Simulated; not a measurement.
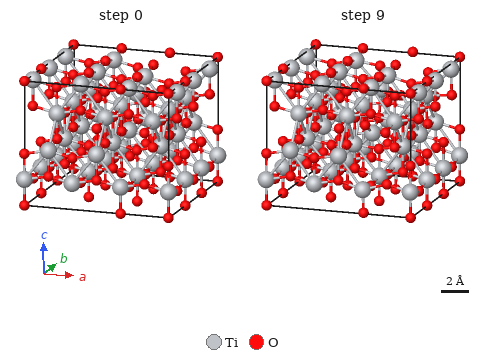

The structure of a defect cell of composition Ti₃₅O₇₁ before (left) and after (right) a relaxation, at one scale.

A ball-and-stick model of the cell of the calculation (origin shifted), seen slightly off an axis.

Theory: DFT, PBEsol, PAW, plane waves. (plane-wave cutoff 420 eV; k-point mesh 1 × 1 × 1; mesh shifted by (0.25, 0.25, 0.25); no spin polarisation; atoms relaxed in a fixed cell; force threshold 0.03 eV/Å; at most 80 steps)

What changed between the two?

Answer. Over 9 geometry steps the energy falls by 6.591 eV per cell of the calculation. Largest force component: 5.3 eV/Å at the start, 0.026 eV/Å at the end. The largest move is that of an O atom, 0.56 Å along [0 1 1]. By element the largest moves are O 0.56 Å, Ti 0.40 Å. The cell stays as it was. Near-neighbour distances that change, for instance: O–Ti 1.930 → 2.653 Å, Ti–Ti 2.992 → 3.502 Å, Ti–Ti 3.006 → 3.491 Å, O–Ti 1.934 → 2.200 Å. Near contacts open, among them: O–Ti (1.93 → 2.65 Å). Among the angles between lasting bonds that change: Ti–O–Ti 101.5° → 143.6°, Ti–O–Ti 101.2° → 121.8°, Ti–O–Ti 156.5° → 139.1°. The run took 23 s on 1 × NVIDIA GB300 Max-Q with 8 threads of Arm Neoverse-V2, peak memory 2.3 GiB.
